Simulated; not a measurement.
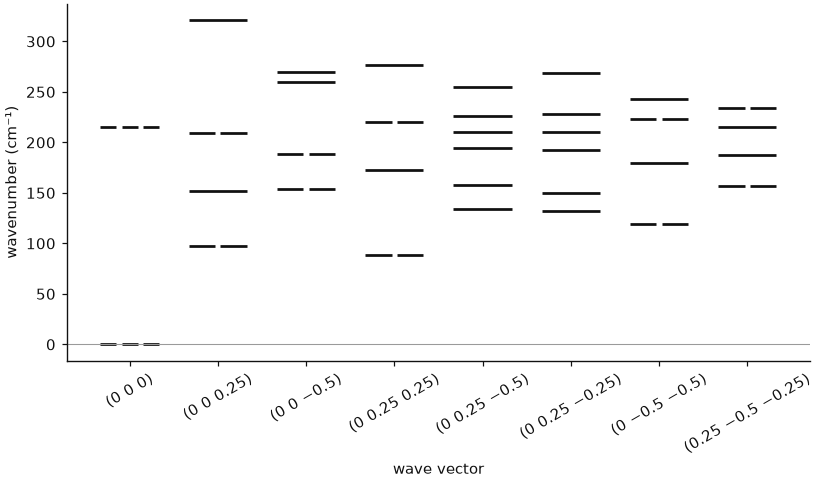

**Figure.** Phonon frequencies at several wave vectors (in fractions of the reciprocal vectors of the given cell) for CaS, space group Fm-3m (No. 225) (cell built by us, not taken from a database). Imaginary frequencies are drawn as negative.

No frequency is imaginary, so the structure is stable to these displacements at the wave vectors computed. The highest mode among the wave vectors computed lies at 321.3 cm⁻¹, at (0 0 0.25) (at the zone centre itself the field of polar modes is left out).

Computed with an electronic-structure code: harmonic phonon frequencies at the irreducible points of a q mesh with atoms at rest in the given cell, q in fractions of the reciprocal cell vectors, no long-range term at q = 0, imaginary frequencies are negative, the first points where there are many; plane waves with PAW datasets. Level: PBE, no spin polarisation.

- wave cutoff: 420 eV
- k mesh: 8×8×8
- occupations: fixed
- pressure: 0 GPa
- phonon method: linear response
- q mesh: 4×4×4

The given structure:
```
CELL_PARAMETERS angstrom
0.00000 2.85581 2.85581
2.85581 0.00000 2.85581
2.85581 2.85581 0.00000
ATOMIC_POSITIONS crystal
Ca 0.00000 0.00000 0.00000
S 0.50000 0.50000 0.50000
```

Cost: the PBE phonon run behind this took 1.8 min of wall time on one thread of Intel Xeon 6985P-C (Granite Rapids), with a peak memory of 0.93 GiB. The command was `dft run input.yaml --threads 1 --pin off --max-ram 2560MiB --backend cpu --events-out ev --progress --plain --runs-dir out`. The host was shared, so the time is rough. The program was a development build.
